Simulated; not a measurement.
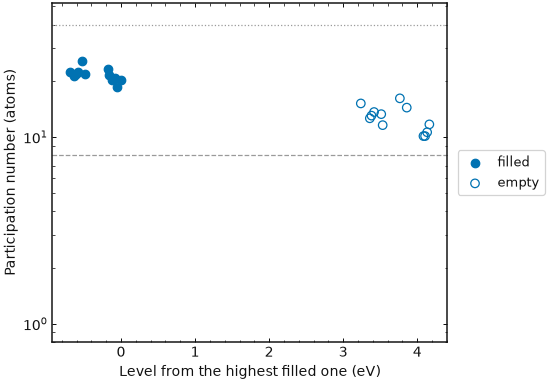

Levels near the gap of a 40-atom cell against the number of atoms over which each spreads (dotted: all atoms; dashed: a fifth of them). Host BaTiO₃ with Cd on a site of Ba and Cd on a site of Ba.

System: Ba6Cd2Ti8O24 (defect cell), 40 atoms in the cell.

Method: DFT, r2SCAN, PAW, plane waves, one k point, (0.25, 0.25, 0.25), 500 eV cutoff, Fermi-Dirac smearing of 0.01 eV.

### Which of these levels are localised (under the dashed line)?

No level is localised: every one shown spreads over more than a fifth of the cell's atoms.

### How far apart are the highest filled and the lowest empty level?

The lowest empty level lies 3.24 eV above the highest filled one.

One k point in a finite cell, so levels carry errors of tenths of an eV.

Timing: the r2SCAN single point behind this (40 atoms in its input) needed 11 s (wall time) on 8 threads of Intel Xeon Platinum 8375C. The host was shared, so the time is rough. The program was a development build.
